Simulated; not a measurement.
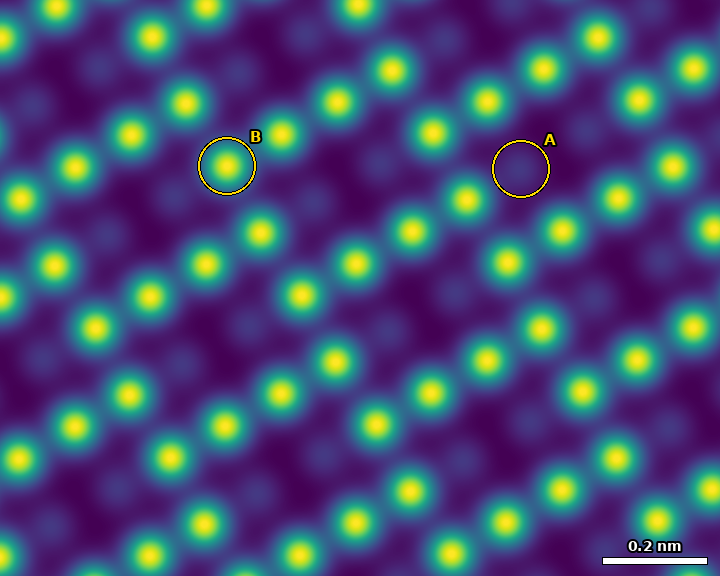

HAADF-like image of Ti2O (C2/m, No. 12) along [001]. Simulation: incoherent imaging, intensity Z^1.7 per atom, probe width 0.76 Å, thin sample. The probe carries 25 % of its weight in a tail 2.5 times as wide. Atomic positions: the geometry relaxed with DFT PBE, scalar-relativistic, plane waves, PAW; the starting structure was generated, so it need not be a known form of this composition.

```cif
data_structure
_symmetry_space_group_name_H-M 'C2/m'
_symmetry_Int_Tables_number 12
_cell_length_a 10.4203
_cell_length_b 2.9038
_cell_length_c 7.3023
_cell_angle_alpha 90.000
_cell_angle_beta 133.333
_cell_angle_gamma 90.000
_cell_volume 160.72
loop_
_atom_site_label
_atom_site_type_symbol
_atom_site_symmetry_multiplicity
_atom_site_Wyckoff_symbol
_atom_site_fract_x
_atom_site_fract_y
_atom_site_fract_z
_atom_site_occupancy
Ti1 Ti 4 i 0.25507 0.00000 0.82360 1
Ti2 Ti 4 i 0.91715 0.50000 0.62692 1
O1 O 4 i 0.09628 0.00000 0.89057 1
```

Which atoms make up the marked columns?

A: O (1 O per 7.30 Å along the beam; about 15 % of the brightest peak). B: Ti (1 Ti per 7.30 Å along the beam; the brightest kind). Brightness is counted from the darkest point of the image.

Cost: the PBE cell relaxation behind this (6 atoms in its input) needed 4.8 min on one thread (processor not recorded). The program was a development build.
